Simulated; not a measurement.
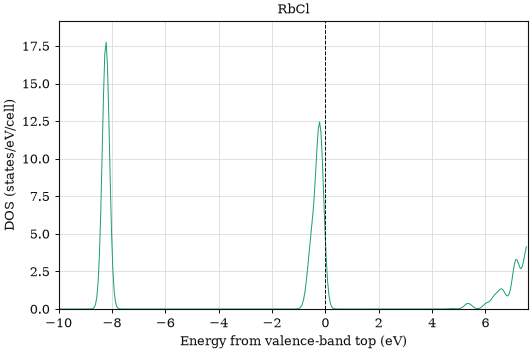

Density of states. Energies are counted from the top of the valence band. The curve is built from the levels of the k mesh with Gaussians 0.3 eV wide, which also blur the band edges.

Structure: RbCl, space group Fm-3m (No. 225), 2 atoms in the cell, rocksalt type, hydrostatic strain +2.4%.

Computed with an electronic-structure code: DFT, PBE, plane waves, PAW, no spin polarisation, 6×6×6 k mesh.

Question: Metal or insulator, going by the density of states?

Answer: There is a gap; over the k points computed it is 4.74 eV (direct among those points).

Question: How wide is the upper valence band?

Answer: The upper group of valence states starts about 0.7 eV under the valence-band top, with a gap beneath it; it holds about 6 electrons a cell.

Question: Where is the tallest peak of the filled states in the window?

Answer: Within the window shown, the tallest peak of the filled states lies 8.2 eV under the valence-band top, at about 18 states per eV and cell.

Timing: the PBE single point behind this (2 atoms in its input) took 2 s on 4 threads (processor not recorded). The command was `dft run input.yaml --threads 4 --pin off --max-ram 3686MiB --backend cpu --events-out ev --progress --plain --runs-dir out`. The program was a development build.
